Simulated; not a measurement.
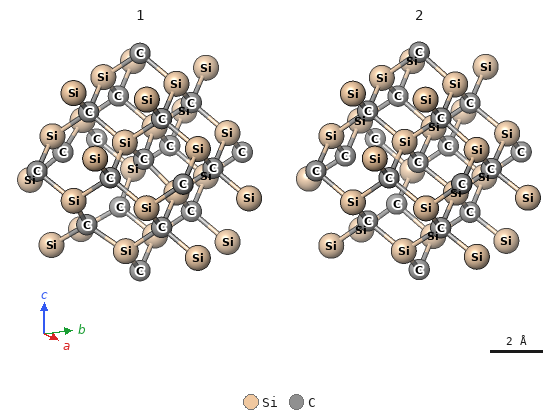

Two geometries of a defect cell of composition Si31C32 (cell charge +1), drawn at one scale. One is the start of a relaxation, the other its converged end. A ball-and-stick model of the atoms within 5.0 Å of the atom that moves most (axes of the cell of the calculation (origin shifted)), seen slightly off an axis.

Level of theory: DFT, PBEsol, PAW, plane waves. (plane-wave cutoff 420 eV; k-point mesh 1 × 1 × 1; mesh shifted by (0.25, 0.25, 0.25); collinear spin; atoms relaxed in a fixed cell; force threshold 0.03 eV/Å; at most 80 steps)

Q: Which one is relaxed?

A: Structure 1 is the relaxed one. The atom that moves furthest is a C atom (0.23 Å along [1 1 1]). Largest moves by element: C 0.23 Å, Si 0.07 Å. The cell doesn't change. Some distances before and after: C–Si 1.928 → 1.839 Å, C–Si 1.960 → 1.874 Å, C–Si 1.807 → 1.883 Å, C–Si 1.949 → 1.890 Å. Bond angles that change, for instance: Si–C–Si 105.8° → 115.4°, C–Si–C 111.9° → 103.3°, C–Si–C 111.4° → 103.2°. Over 4 accepted moves (5 points after the start) the energy falls by 1.866 eV per cell of the calculation. The largest force component goes from 2.1 to 0.0037 eV/Å. The line search rejected the trial step at point 3 of the run, counted from 0. The run took 64 s on 7 threads of Arm Neoverse-V2, peak memory 1.7 GiB.

Limits of the set-up: the cell is charged, on a uniform background, and energies carry no finite-size correction.
